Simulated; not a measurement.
System: SrHfO₃, space group Pm-3m (No. 221) (cell built by us, not taken from a database).

Input of the run:
```
crystal:
  lattice:
    - [4.1058082774, 0.0, 0.0]
    - [0.0, 4.1058082774, 0.0]
    - [0.0, 0.0, 4.1058082774]
  atoms:
    - { symbol: Sr, position: [0.0, 0.0, 0.0] }
    - { symbol: Hf, position: [0.5, 0.5, 0.5] }
    - { symbol: O, position: [0.5, 0.5, 0.0] }
    - { symbol: O, position: [0.5, 0.0, 0.5] }
    - { symbol: O, position: [0.0, 0.5, 0.5] }
kpoints:
  mp_grid: { grid: [6, 6, 6] }
hamiltonian:
  xc: pbesol
scf:
  occupations: { method: fixed }
phonons:
  method: dfpt
  dielectric: true
  qpoints: [[0, 0, 0]]
  rigid_motions: translations
```

Launched with:
```bash
dft run input.yaml --threads 2 --pin off --max-ram 20275MiB --backend cpu --events-out ev --progress --plain --runs-dir out
```

How it was computed, with an electronic-structure code: Born effective charges by linear response at the zone centre, in units of the proton charge, Cartesian axes of the given cell; DFT, PBEsol, plane waves, PAW. Level: PBEsol, no spin polarisation.

```json
{"setting": "periodic directions", "value": "3"}
{"setting": "potentials", "value": "PAW"}
{"setting": "wave cutoff", "value": "420 eV"}
{"setting": "k mesh", "value": "6×6×6"}
```

What does the calculation give for the mean Born effective charge of each atom? The cases: Sr; Hf; O 1; O 2; O 3.

The largest in size is that of Hf, 5.76 e, and the charges add up to 0.00 e. O 1, O 2 and O 3 are equally anisotropic; for O 1: its diagonal components run from −4.63 to −1.86 e. The Born charge xx, in e, is 2.587 for Sr, 5.760 for Hf, −1.857 for O 1, −1.857 for O 2 and −4.633 for O 3. The Born charge zz, in e, is 2.587 for Sr, 5.760 for Hf, −4.633 for O 1, −1.857 for O 2 and −1.857 for O 3.

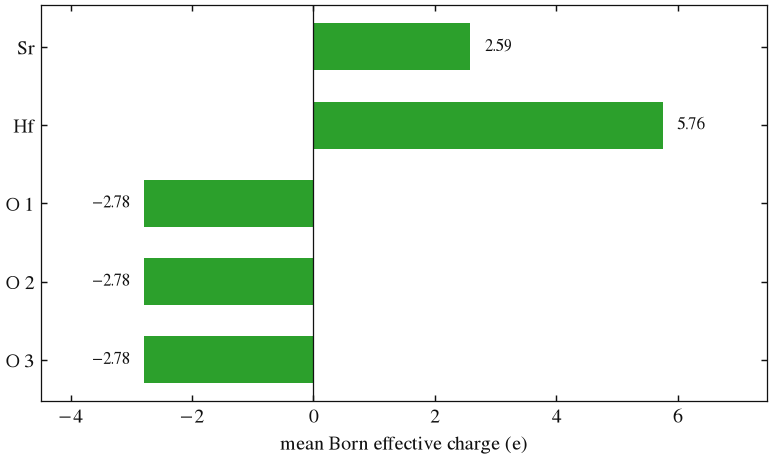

Timing: the PBEsol phonon run behind this took 54 s on 2 threads of AMD EPYC 7R13 (Zen 3), with a peak memory of 1.2 GiB. The host was shared, so the time is rough. The program was a development build.
